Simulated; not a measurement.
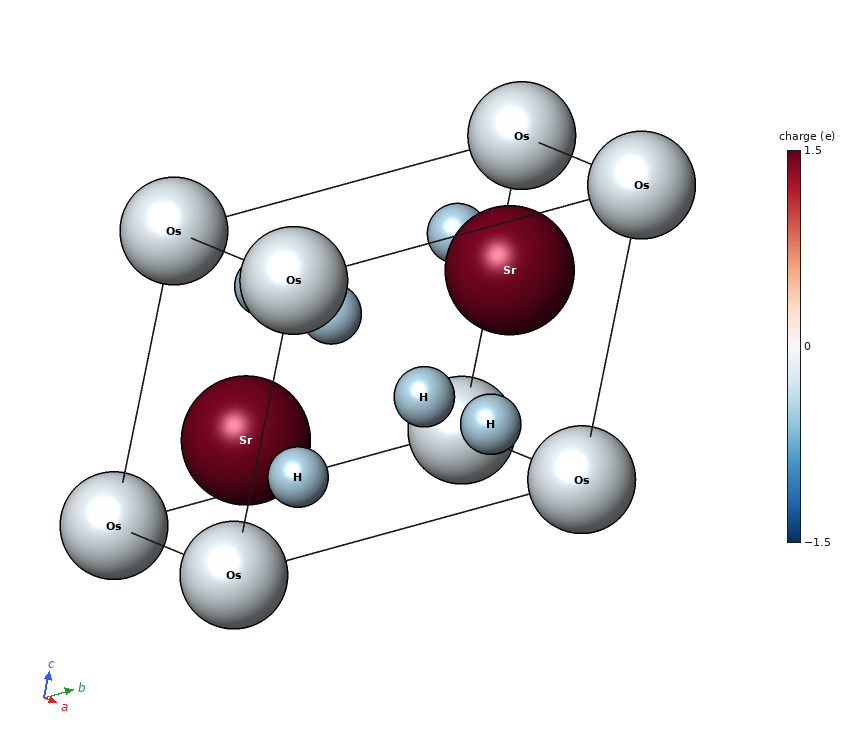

Spheres-only drawing of the structure, looking slightly off an axis. Thin lines show the simulation cell, with boundary atoms drawn in all their periodic places. The atoms of this Sr2H6Os cell are coloured by their Bader charge.

Method used: DFT, PAW plane waves, PBEsol. It ran with E_cut = 420 eV, the zone sampled with 6×6×6 points, Fermi-Dirac smearing of 0.016 eV, no spin polarisation.

**What do the colours say about charge transfer?**

Most positive: Sr; most negative: H. Charges: about Sr +1.4 e; H -0.4 e; Os -0.2 e. The transfer is large, as in an ionic solid.

Where the cell comes from: a generated cell, made by putting these elements into a known structure type (the compound may or may not exist in this form). No relaxation was applied. The program was used for an electronic-structure calculation on it.

At this level of theory the cell isn't at rest (force components up to 0.6 eV/Å), so its distances can differ from those at equilibrium, the more so the softer the solid.

The run behind this (9 atoms in its input) needed 86 s (wall time) on one thread (processor not recorded). The program was a development build.
